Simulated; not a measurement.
System: CrF₃.

```
Cr F
1.0
     3.83081    0.00000    0.00000
     0.00000    3.83081    0.00000
     0.00000    0.00000    3.83081
Cr F
1 3
Direct
  0.00000 0.00000 0.00000
  0.50000 0.00000 0.00000
  0.00000 0.50000 0.00000
  0.00000 0.00000 0.50000
```

Space group Pm-3m; built by placing these elements on a known structure type; computed pressure about −2 GPa in this cell; site moments Cr: +2.4 μB in one cell of 4 atoms (parallel moments, as they must be, since the calculation's own cell holds one magnetic site); spin-polarised.

The calculation used an electronic-structure code, DFT, PAW plane waves, r2SCAN.

What will maps of the electron localisation function show?

Answer. Cr–F (1.92 Å): the ELF peaks at about 0.80 in the valence shell of F, 0.6 Å from its nucleus, and is about 0.10 at the midpoint; no localised pair shows between them.

What Bader charges does the calculation give?

Answer. Electrons move from Cr towards F. Bader charges: Cr +2.12 and F −0.71 e.

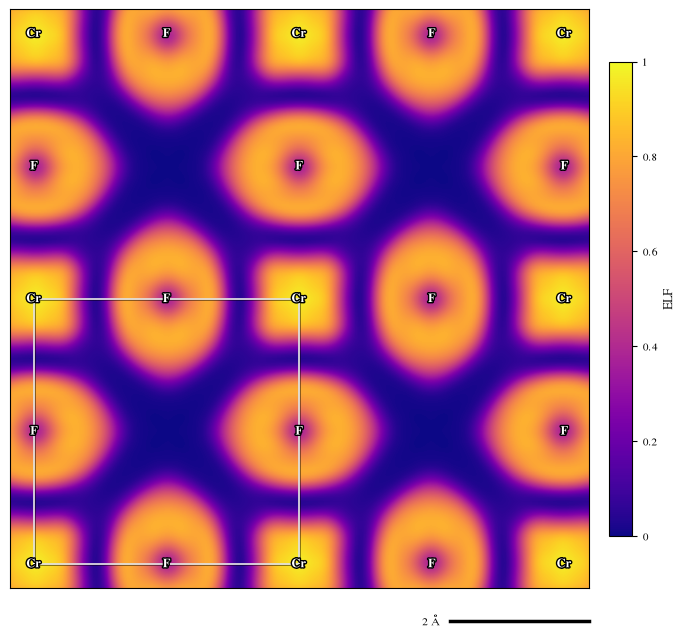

Computed electron localisation function on the (010) plane of the conventional cell. 

The run behind this (4 atoms in its input) needed 43 s (wall time) on one thread (processor not recorded). The program was a development build.
